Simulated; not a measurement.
Given this structure, the end point of a relaxation with DFT PBE, scalar-relativistic, plane waves, PAW; the starting structure was generated, so it need not be a known form of this composition, written in its standard cell:

Space group P-3m1 (No. 164). a = 3.997 Å, b = 3.997 Å, c = 9.167 Å, α = 90.00°, β = 90.00°, γ = 120.00°
| atom | site | symmetry | x | y | z |
| --- | --- | --- | --- | --- | --- |
| Te | 1a | -3m. | 0.0000 | 0.0000 | 0.0000 |
| Te | 2d | 3m. | 0.3333 | 0.6667 | 0.6674 |
| Pt | 2d | 3m. | 0.3333 | 0.6667 | 0.1895 |

Predict the [210] zone-axis pattern (120 kV, kinematic, B = 0.5 Å²).

Answer. The spots form a rectangular net whose two shortest vectors correspond to d = 9.17 Å and 2.00 Å, 90.0° apart. They are 0 0 1 and 1 -2 0. The pattern has symmetry 2mm. Reflections such as 0 0 4, 1 -2 -4, 1 -2 4 are allowed but too weak to see at this display level.

Strongest reflections with d > 0.80 Å, one of each family (|F|² from tabulated Gaussian fits of the electron scattering factors, times a small damping for the curvature of the Ewald sphere):

```tsv
hkl	d (Å)	I (strongest = 100)
1 -2 0	1.999	100
0 0 6	1.528	41
0 0 2	4.584	25
1 -2 6	1.214	23
2 -4 0	0.999	19
0 0 5	1.833	14
```

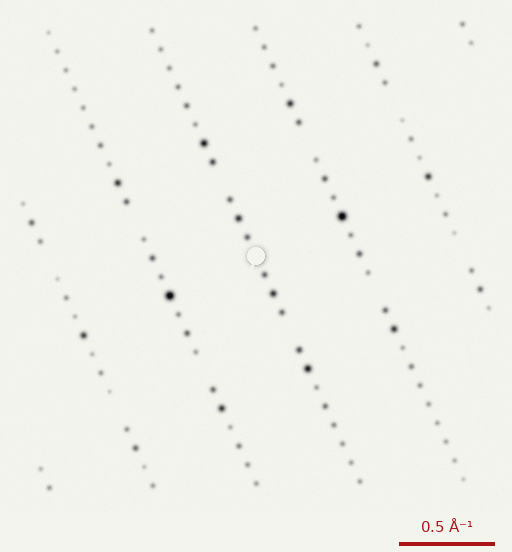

Calculated pattern, seen from the source side with [210] pointing towards the source.

Run time: the PBE cell relaxation behind this (5 atoms in its input) took 4 min of wall time on one thread (processor not recorded). The program was a development build.
